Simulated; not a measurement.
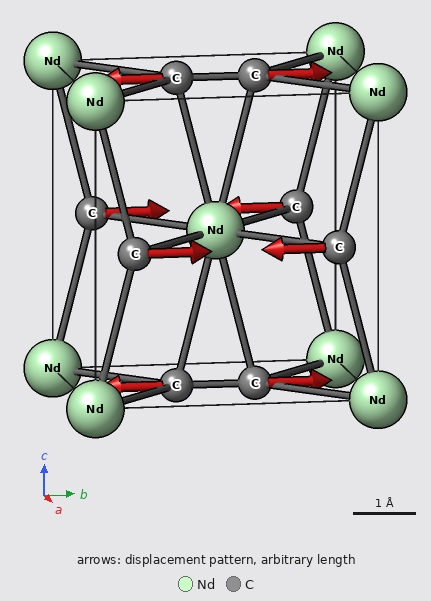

One vibrational mode of a crystal of NdC2 (a generated structure) at the zone centre. The red arrows are the displacements of the atoms (eigenvector over the root of the mass), of arbitrary overall length and sign. The picture is a ball-and-stick view of the conventional cell (2 times the calculation's cell), seen slightly off an axis. Lengths and directions refer to the drawn axes.

Level of theory: DFT PBE, scalar-relativistic, plane waves, PAW. Set-up: plane-wave cutoff 420 eV; k-point mesh 16 × 16 × 16; occupations fermi dirac; smearing width 0.15 eV; no spin polarisation.

The frequencies depend somewhat on the k-mesh and the smearing.

**Give the symmetry, activity and frequency of this mode.**

This is the A_g mode at 1544 cm⁻¹, the highest optical level, Raman-active by symmetry. The Nd atoms stay at rest; all motion is along b; atoms of one kind move against one another, with no net shift of their sublattice; it stretches the shortest C–C bonds (1.31 Å).

Limits of the set-up: 4f states are treated without a Hubbard U.

The PBE phonon run behind this took 7.6 min of wall time on one thread of Arm Neoverse V2, with a peak memory of 1.9 GiB. Command: `dft run input.yaml --threads 1 --pin off --max-ram 3072MiB --backend cpu --events-out ev --progress --plain --runs-dir out`. The host was shared, so the time is rough. The program was a development build.
